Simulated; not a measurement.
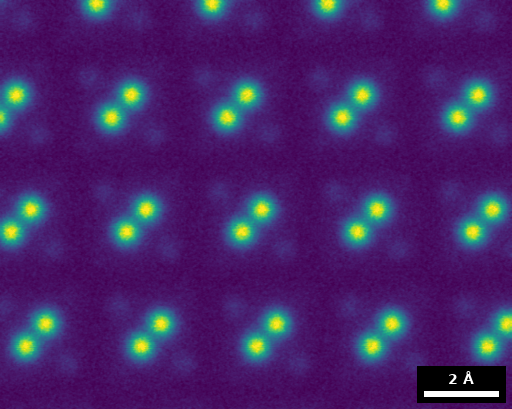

Z-contrast image of a crystal. Simulated incoherent Z contrast: every atom adds Z^1.7 spread by a probe of 0.50 Å full width; channelling and multiple scattering are left out. The probe carries 25 % of its weight in a tail 2.5 times as wide. The display is stretched by a gamma of 0.8; percentages refer to the linear signal. Shot noise and a slight drift were added.

> Measure the repeat of the pattern.

The pattern repeats on a centred rectangular net of 4.2 × 4.8 Å.

> What is the plane group of the image?

c2mm: perpendicular mirror lines on a centred net, with further twofold points between them.

The crystal is LiNbO2 (P4/nmm, No. 129) seen along [111]. Structure: the geometry relaxed with DFT PBE, scalar-relativistic, plane waves, PAW; the starting structure was generated, so it need not be a known form of this composition.

The PBE cell relaxation behind this (8 atoms in its input) took 3.1 min on one thread of AMD EPYC (Zen 3), with a peak memory of 0.59 GiB. The host was shared with other jobs. The program was a development build.
